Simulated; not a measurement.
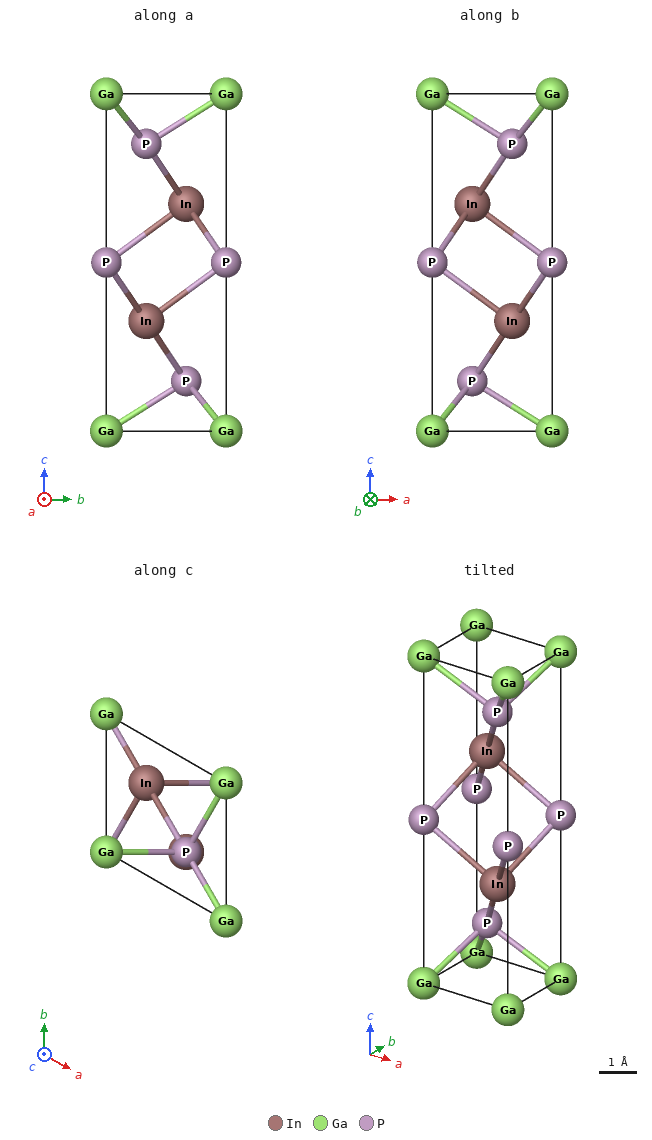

Crystal structure, ball-and-stick style, seen along the a axis, along the b axis, along the c axis and slightly off an axis. The edges of the conventional unit cell are marked.

Lattice parameters: a = 3.834 Å, b = 3.834 Å, c = 9.358 Å, α = 90.00°, β = 90.00°, γ = 120.00°.

Reconstruct the structure as a table of Wyckoff sites, with free fractional coordinates to two decimals.

Answer. Space group P-3m1 (No. 164).
```
atom  site       x       y     z
  In    2d  0.3333  0.6667  0.67
  Ga    1a    0.00    0.00  0.00
   P    1b    0.00    0.00  0.50
   P    2d  0.3333  0.6667  0.15
```

The cell started as a structure type filled with these elements by a generator (whether the compound takes this form wasn't checked). The geometry is the end of a relaxation with DFT PBE, scalar-relativistic, plane waves, PAW.

The PBE cell relaxation behind this (6 atoms in its input) needed 68 s of wall time on one thread of Arm Neoverse V2, with a peak memory of 0.52 GiB. The host was shared, so the time is rough. The program was a development build.
